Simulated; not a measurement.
```
Si Ge
1.0
     4.27279    0.00000    0.00000
    -2.13639    3.70034    0.00000
     0.00000    0.00000    5.51411
Si Ge
2 2
Direct
  0.33333 0.66667 0.50000
  0.66667 0.33333 0.50000
  0.00000 0.00000 0.75293
  0.00000 0.00000 0.24707
```

Space group P6/mmm; a structure generated by program, which may or may not match a known phase.

The calculation used an electronic-structure code, DFT PBE, scalar-relativistic, plane waves, PAW.

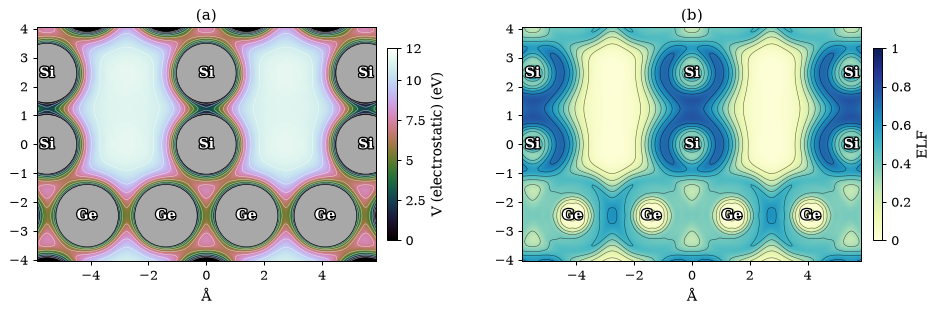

SiGe. (a) electrostatic potential energy of an electron; (b) electron localisation function on the (110) plane of the conventional cell. Grey discs cover the atomic cores in the potential map.

**What does the map show?**

- Atoms in the plane: Si and Ge.
- Si–Si (2.47 Å): the ELF peaks at about 0.80 between the atoms.
- Ge–Ge (2.72 Å): the ELF peaks at about 0.60 between the atoms.
- Si–Ge (2.83 Å): the ELF peaks at about 0.65 in the valence shell of Si, 0.9 Å from its nucleus, and is about 0.45 at the midpoint.
- Ge–Ge (2.79 Å): the ELF is about 0.40 at the midpoint.
- Outside the cores the potential energy rises away from the atoms and is highest about 2.6 Å from the nearest atoms; its zero is arbitrary.

Run time: a run of the PBE cell relaxation behind this (4 atoms in its input) took 26 s of wall time on one thread of Arm Neoverse V1, with a peak memory of 0.45 GiB. The command was `dft run input.yaml --threads 1 --pin off --max-ram 2560MiB --backend cpu --events-out ev --progress --plain --runs-dir out`. The host was shared with other jobs. The program was a development build.
